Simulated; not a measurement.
## Electronic structure of ZrTiO4 in real space

```cif
data_structure
_symmetry_space_group_name_H-M 'P 1'
_symmetry_Int_Tables_number 1
_cell_length_a 3.9169
_cell_length_b 3.9169
_cell_length_c 10.2520
_cell_angle_alpha 90.000
_cell_angle_beta 90.000
_cell_angle_gamma 90.000
_cell_volume 157.28
loop_
_atom_site_label
_atom_site_type_symbol
_atom_site_fract_x
_atom_site_fract_y
_atom_site_fract_z
_atom_site_occupancy
Zr1 Zr 0.00000 0.50000 0.25000 1
Zr2 Zr 0.50000 0.00000 0.75000 1
Ti1 Ti 0.00000 0.00000 0.00000 1
Ti2 Ti 0.50000 0.50000 0.50000 1
O1 O 0.00000 0.00000 0.19354 1
O2 O 0.50000 0.50000 0.69354 1
O3 O 0.00000 0.50000 0.46329 1
O4 O 0.50000 0.00000 0.96329 1
O5 O 0.00000 0.50000 0.03671 1
O6 O 0.50000 0.00000 0.53671 1
O7 O 0.00000 0.00000 0.80646 1
O8 O 0.50000 0.50000 0.30646 1
```

Space group I-4m2; a structure generated by program, which may or may not match a known phase; computed pressure about −6 GPa in this cell; computed without spin polarisation.

Method: DFT HSE06, scalar-relativistic, plane waves, PAW.

The density is the valence pseudo-density of a PAW calculation; it isn't the true density close to the nuclei.

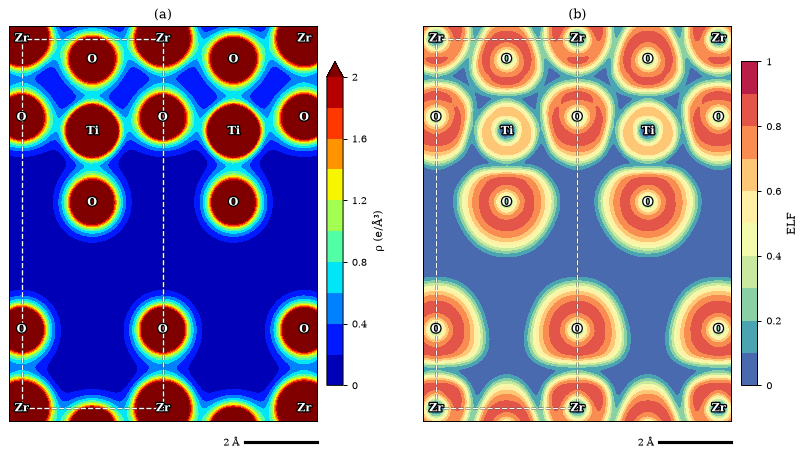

Figure 1. (a) valence pseudo-density; (b) ELF on the (100) plane of the conventional cell.

Question: What do the fields say about this system?

Answer: The section cuts through Zr, Ti and O sites. Ti–O (1.98 Å): ρ at the midpoint is about 0.67 e/Å³; the ELF peaks at about 0.85 in the valence shell of O, 0.6 Å from its nucleus, and is about 0.20 at the midpoint; no localised pair shows between them. Zr–O (2.04 Å): the density is about 0.77 e/Å³ at the midpoint; the ELF peaks at about 0.85 in the valence shell of O, 0.6 Å from its nucleus, and drops to about 0.25 between the two atoms: no localised pair shows between them. Zr–O (2.19 Å): ρ at the midpoint is about 0.55 e/Å³; the ELF peaks at about 0.85 in the valence shell of O, 0.6 Å from its nucleus, and drops to about 0.20 between the two atoms; no shared electron pair shows on this line. Between the atoms the lowest density in this plane is 0.01 e/Å³. The features right at Zr and Ti lie inside the PAW spheres, where the map follows smoothed inner orbitals and isn't to be read closely.

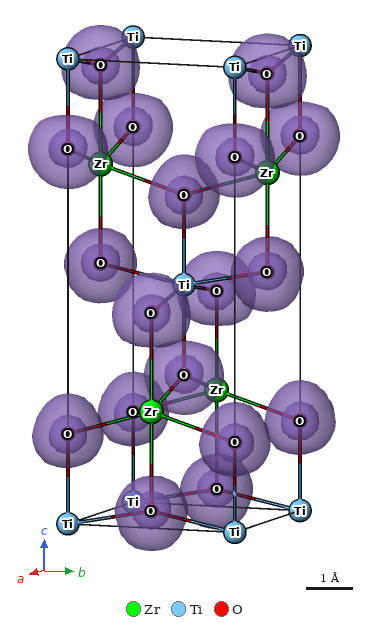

Figure 2. Isosurface of the electron localisation function at 0.75 (purple), seen slightly off an axis. Only the valence region is drawn (cores and ρ < 0.01 e/Å³ removed). Sticks mark near contacts.

Question: Where are the electrons localised?

Answer: At this value the surface marks out eight regions wrapped around O (the valence shell of each), counted in one cell of 12 atoms. Regions shared between cells count once.

Question: Does the calculation give a band gap?

Answer: It is gapped, with a Kohn–Sham gap of 3.7 eV on the k-point mesh, an upper bound to the gap of this method.

Cost: the HSE06 single point behind this (6 atoms in its input) needed 7.6 min of wall time on 4 threads of Arm Neoverse V2, with a peak memory of 3.8 GiB. Command: `dft run input.yaml --threads 4 --pin off --max-ram 8192MiB --backend cpu --events-out ev --progress --plain --runs-dir out`. The host was shared, so the time is rough. The program was a development build.
